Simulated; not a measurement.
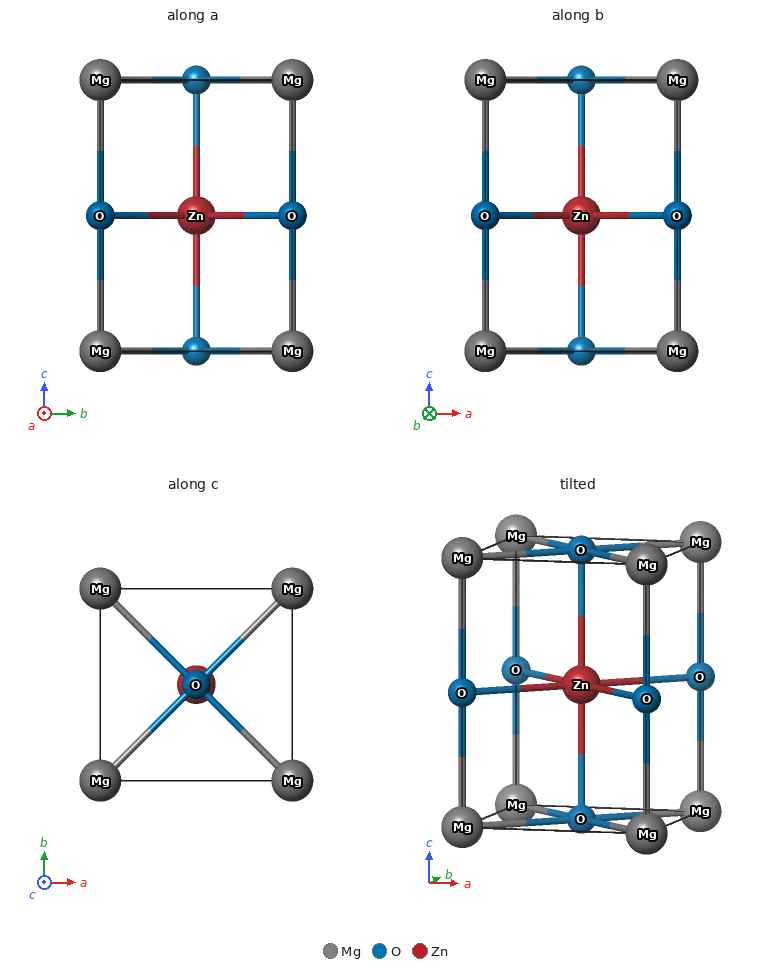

An orthographic ball-and-stick view of the structure, along the a axis, along the b axis, along the c axis and slightly off an axis. The conventional unit cell is drawn as a box.

Lattice parameters: a = 2.999 Å, b = 2.999 Å, c = 4.234 Å, α = 90.00°, β = 90.00°, γ = 90.00°. Put a along x and b in the xy plane.

Question: Convert the drawing into a POSCAR file.

Answer:
```
Mg O Zn
1.0
     2.999    0.000    0.000
     0.000    2.999    0.000
     0.000    0.000    4.234
Mg O Zn
1 2 1
Direct
  0.0000 0.0000 0.0000
  0.0000 0.0000 0.5000
  0.5000 0.5000 0.0000
  0.5000 0.5000 0.5000
```

Its origin is a structure type filled with these elements by a generator (whether the compound takes this form wasn't checked). Earlier steps of the study may have refined or changed the cell and positions. A calculation with the program used it as input.
